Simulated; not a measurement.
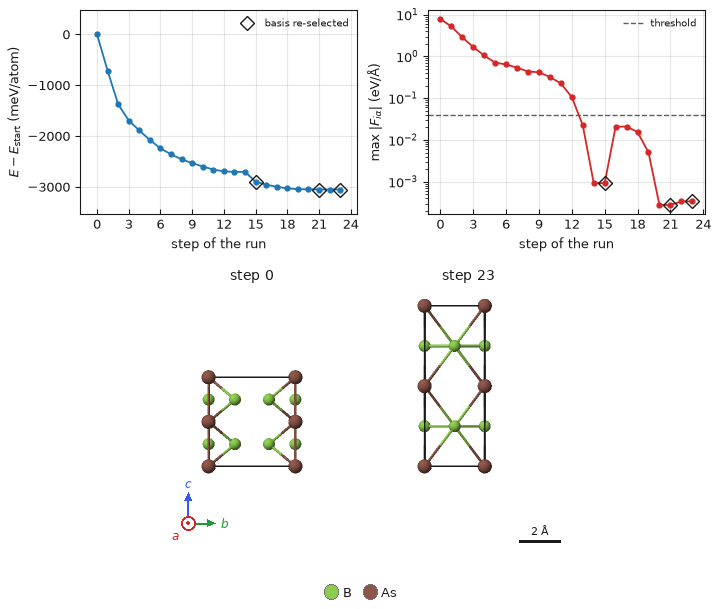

First and last geometry of a relaxation of a crystal of B$_{3}$As (a generated structure, set up in P6_3/mcm) (coarse preliminary run), with the history of the run. Style: ball-and-stick. Shown: the cell of the calculation, along the a axis.

These are results of an electronic-structure code, DFT PBE, scalar-relativistic, plane waves, PAW, not measurements. (plane-wave cutoff 420 eV; k-point mesh 6 × 6 × 4; occupations gaussian; smearing width 0.1 eV; no spin polarisation; cell and atoms relaxed; force threshold 0.04 eV/Å; at most 70 steps)

What do the curves and the structures tell?

It converged. The largest moves relative to the cell, 0.67 Å, are those of B atoms. As stays in place. The volume changes by −13.4 %, with a = b 4.955 → 3.434 Å (−30.7 %), c 4.403 → 7.935 Å (+80.2 %). Near-neighbour distances that change, for instance: As–As 2.201 → 3.967 Å, B–B 2.991 → 1.717 Å, As–B 3.617 → 2.624 Å, As–B 1.868 → 2.623 Å. Near contacts open, among them: As–As (2.20 → 3.97 Å). The space group (tolerance 0.01 Å) goes from P6_3/mcm (No. 193) to P6/mmm (No. 191). Over 20 accepted moves (23 points after the start) the energy falls by 3051 meV per atom. Largest force component: 7.9 eV/Å at the start, 0.00034 eV/Å at the end. The pressure goes from 59.76 to 0.04 GPa. The SCF was repeated 3 times at an unchanged geometry on a basis and grid sized afresh for the cell, which shifted the energy by 195 meV per atom at most.

```json
{"step": "0", "E − E(0), meV/atom": "0.00", "largest force component, eV/Å": "7.9100", "pressure, GPa": "59.76", "volume, Å³/atom": "11.701", "note": ""}
{"step": "1", "E − E(0), meV/atom": "-715.28", "largest force component, eV/Å": "5.2278", "pressure, GPa": "29.92", "volume, Å³/atom": "12.118", "note": ""}
{"step": "2", "E − E(0), meV/atom": "-1374.54", "largest force component, eV/Å": "2.8714", "pressure, GPa": "7.25", "volume, Å³/atom": "11.593", "note": ""}
{"step": "3", "E − E(0), meV/atom": "-1694.45", "largest force component, eV/Å": "1.6850", "pressure, GPa": "1.77", "volume, Å³/atom": "10.660", "note": ""}
{"step": "4", "E − E(0), meV/atom": "-1889.12", "largest force component, eV/Å": "1.0549", "pressure, GPa": "4.02", "volume, Å³/atom": "9.693", "note": ""}
{"step": "5", "E − E(0), meV/atom": "-2078.08", "largest force component, eV/Å": "0.7100", "pressure, GPa": "9.18", "volume, Å³/atom": "9.107", "note": ""}
{"step": "6", "E − E(0), meV/atom": "-2241.11", "largest force component, eV/Å": "0.6438", "pressure, GPa": "11.53", "volume, Å³/atom": "8.775", "note": ""}
{"step": "7", "E − E(0), meV/atom": "-2359.13", "largest force component, eV/Å": "0.5371", "pressure, GPa": "13.67", "volume, Å³/atom": "8.654", "note": ""}
{"step": "8", "E − E(0), meV/atom": "-2455.94", "largest force component, eV/Å": "0.4353", "pressure, GPa": "7.14", "volume, Å³/atom": "8.877", "note": ""}
{"step": "9", "E − E(0), meV/atom": "-2531.80", "largest force component, eV/Å": "0.4183", "pressure, GPa": "12.24", "volume, Å³/atom": "8.736", "note": ""}
{"step": "10", "E − E(0), meV/atom": "-2597.95", "largest force component, eV/Å": "0.3210", "pressure, GPa": "6.64", "volume, Å³/atom": "8.963", "note": ""}
{"step": "11", "E − E(0), meV/atom": "-2657.63", "largest force component, eV/Å": "0.2259", "pressure, GPa": "3.57", "volume, Å³/atom": "9.059", "note": ""}
{"step": "12", "E − E(0), meV/atom": "-2694.25", "largest force component, eV/Å": "0.1062", "pressure, GPa": "3.88", "volume, Å³/atom": "9.007", "note": ""}
{"step": "13", "E − E(0), meV/atom": "-2703.77", "largest force component, eV/Å": "0.0225", "pressure, GPa": "0.82", "volume, Å³/atom": "9.106", "note": ""}
{"step": "14", "E − E(0), meV/atom": "-2703.86", "largest force component, eV/Å": "0.0009", "pressure, GPa": "-0.11", "volume, Å³/atom": "9.138", "note": ""}
{"step": "15", "E − E(0), meV/atom": "-2898.52", "largest force component, eV/Å": "0.0009", "pressure, GPa": "11.46", "volume, Å³/atom": "9.138", "note": "same geometry, new basis"}
{"step": "16", "E − E(0), meV/atom": "-2954.19", "largest force component, eV/Å": "0.0208", "pressure, GPa": "9.50", "volume, Å³/atom": "9.299", "note": ""}
{"step": "17", "E − E(0), meV/atom": "-2998.14", "largest force component, eV/Å": "0.0209", "pressure, GPa": "7.07", "volume, Å³/atom": "9.485", "note": ""}
{"step": "18", "E − E(0), meV/atom": "-3027.16", "largest force component, eV/Å": "0.0155", "pressure, GPa": "4.85", "volume, Å³/atom": "9.675", "note": ""}
{"step": "19", "E − E(0), meV/atom": "-3044.09", "largest force component, eV/Å": "0.0050", "pressure, GPa": "1.91", "volume, Å³/atom": "9.918", "note": ""}
{"step": "20", "E − E(0), meV/atom": "-3046.77", "largest force component, eV/Å": "0.0003", "pressure, GPa": "-0.02", "volume, Å³/atom": "10.094", "note": ""}
{"step": "21", "E − E(0), meV/atom": "-3050.69", "largest force component, eV/Å": "0.0003", "pressure, GPa": "0.37", "volume, Å³/atom": "10.094", "note": "same geometry, new basis"}
{"step": "22", "E − E(0), meV/atom": "-3050.76", "largest force component, eV/Å": "0.0003", "pressure, GPa": "0.04", "volume, Å³/atom": "10.129", "note": ""}
{"step": "23", "E − E(0), meV/atom": "-3050.80", "largest force component, eV/Å": "0.0003", "pressure, GPa": "0.04", "volume, Å³/atom": "10.129", "note": "same geometry, new basis"}
```

Timing: the PBE cell relaxation behind this (8 atoms in its input) took 3.8 min of wall time on one thread of Intel Xeon at 2.5 GHz (Skylake/Cascade Lake), with a peak memory of 0.41 GiB. Command: `dft run input.yaml --threads 1 --pin off --max-ram 2560MiB --backend cpu --events-out ev --progress --plain --runs-dir out`. The host was shared with other jobs. The program was a development build.
